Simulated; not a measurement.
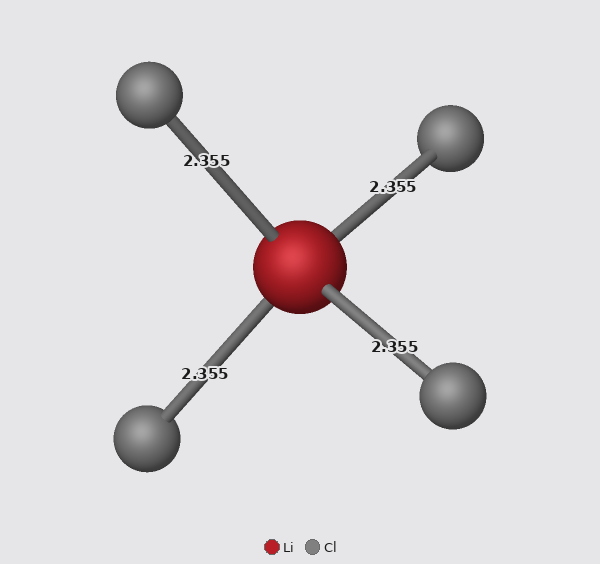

The surroundings of site Li1 (at 0.000, 0.000, 0.000) in LiCl (F-43m), with bond lengths in Å.

Source of the atomic positions: the end point of a relaxation with DFT, PBEsol, plane waves, PAW; the starting structure was generated, so it need not be a known form of this composition.

```xyz
8
Lattice="5.4389 0.0000 0.0000 0.0000 5.4389 0.0000 0.0000 0.0000 5.4389" Properties=species:S:1:pos:R:3 pbc="T T T"
Li    0.0000    0.0000    0.0000
Cl    1.3597    1.3597    4.0792
Li    0.0000    2.7195    2.7195
Cl    1.3597    4.0792    1.3597
Li    2.7195    0.0000    2.7195
Cl    4.0792    1.3597    1.3597
Li    2.7195    2.7195    0.0000
Cl    4.0792    4.0792    4.0792
```

Bond valence s = exp((R0 − d)/b), R0 fitted to published crystal structures with b = 0.37 Å; R0 in Å: Li+–Cl 1.904.

### Calculate the bond-valence sum of Li1 from the bonds drawn.

4 × 0.296 = 1.18 v.u., against a formal valence of 1: overbonded (bonds short for this ion) by 0.18.

### And over the whole structure?

| site | x, y, z | formal valence | bond-valence sum | difference |
| --- | --- | --- | --- | --- |
| Li1 | 0.000, 0.000, 0.000 | +1 | 1.19 | 0.19 |
| Cl1 | 0.250, 0.250, 0.750 | −1 | 1.19 | 0.19 |

These sums include all anions within 5 Å. The global instability index (root mean square of the differences over all atoms) is 0.19 v.u.: moderate strain, common in real structures.

The PBEsol relaxation behind this (2 atoms in its input) took 2.4 s on 2 threads (processor not recorded). Launch command: `dft run input.yaml --threads 2 --pin off --max-ram 2211MiB --backend cpu --events-out ev --progress --plain --runs-dir out`. The program was a development build.
